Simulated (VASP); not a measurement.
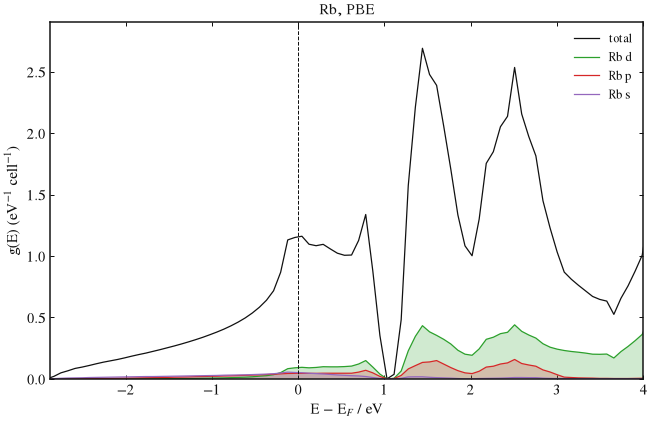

Density of states. Energies are counted from the Fermi level. The partial curves are projected inside the PAW spheres; the rest of the total lies in parts that aren't drawn and between the spheres.

The material is fcc Rb, space group Fm-3m, 1 atom in the primitive cell; cubic a = 5.694 Å.

Level of theory: PBE, VASP PAW PBE potentials, release 64 (Rb_sv), no spin polarisation, no spin-orbit coupling, 10×10×10 k mesh in the self-consistent step, 520 eV cutoff, Gaussian smearing of 0.071 eV; code VASP 6.6.1.

**Metal or insulator, and how many states lie at the Fermi level?**

It is a metal. The density of states at the Fermi level is about 1.1 per eV and cell (mean within 0.25 eV).

The density of states was taken on a 15×15×15 mesh with the tetrahedron method. The cell was built by a generator and needn't be a form met in nature. The cell was built from a pattern and not relaxed, so its bond lengths can be off.

Timing: the VASP run behind this took 42 s (wall time) on one MPI rank of Intel Xeon Platinum 8375C (Ice Lake). The command was `mpirun -np 1 vasp_std > vasp.out`. The host was shared with other jobs.
